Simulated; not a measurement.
The structure in question:

```yaml
crystal:
  lattice:
    - [6.26800, 0.00000, 0.00000]
    - [0.00000, 6.26800, 0.00000]
    - [0.00000, 0.00000, 6.26800]
  atoms:
    - { symbol: Sm, position: [0.50000, 0.00000, 0.00000] }
    - { symbol: Sb, position: [0.00000, 0.00000, 0.00000] }
    - { symbol: Sm, position: [0.50000, 0.50000, 0.50000] }
    - { symbol: Sb, position: [0.00000, 0.50000, 0.50000] }
    - { symbol: Sm, position: [0.00000, 0.00000, 0.50000] }
    - { symbol: Sb, position: [0.50000, 0.00000, 0.50000] }
    - { symbol: Sm, position: [0.00000, 0.50000, 0.00000] }
    - { symbol: Sb, position: [0.50000, 0.50000, 0.00000] }
```

Describe what this structure looks like.

Its composition is SmSb. It belongs to space group Fm-3m (No. 225) and has a face-centred cubic lattice. Its structure type: rock salt (NaCl type). In the cell are 4 Sm, 4 Sb, which makes 4 formula units. Each Sm has six Sb in an octahedral arrangement at 3.13 Å. The neighbours of Sb are six Sm in an octahedral arrangement at 3.13 Å. The bonds build a three-dimensional framework.

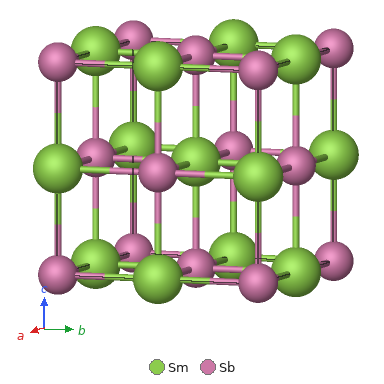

Shown here is a ball-and-stick view of the crystal, taken slightly off an axis. The frame is the conventional unit cell; atoms at its boundary are shown with their periodic copies. Colours: samarium green, antimony pink.

The structure comes from a structure type known for this compound. Earlier steps of the study, as a rule a relaxation of our own, may have changed the cell and positions, so they can lie some per cent off the listed ones. It was run through an electronic-structure code as a DFT input.

At this level of theory the run's own cell isn't at rest (compressed, at 6 GPa), so its distances can differ from those at equilibrium, the more so the softer the solid.

Cost: the PBE+U single point behind this (2 atoms in its input) took 7.5 s of wall time on 4 threads of Arm Neoverse V1, with a peak memory of 0.57 GiB. Launch command: `dft run input.yaml --threads 4 --pin off --max-ram 9216MiB --backend cpu --events-out ev --progress --plain --runs-dir out`. The host was shared with other jobs. The program was a development build.
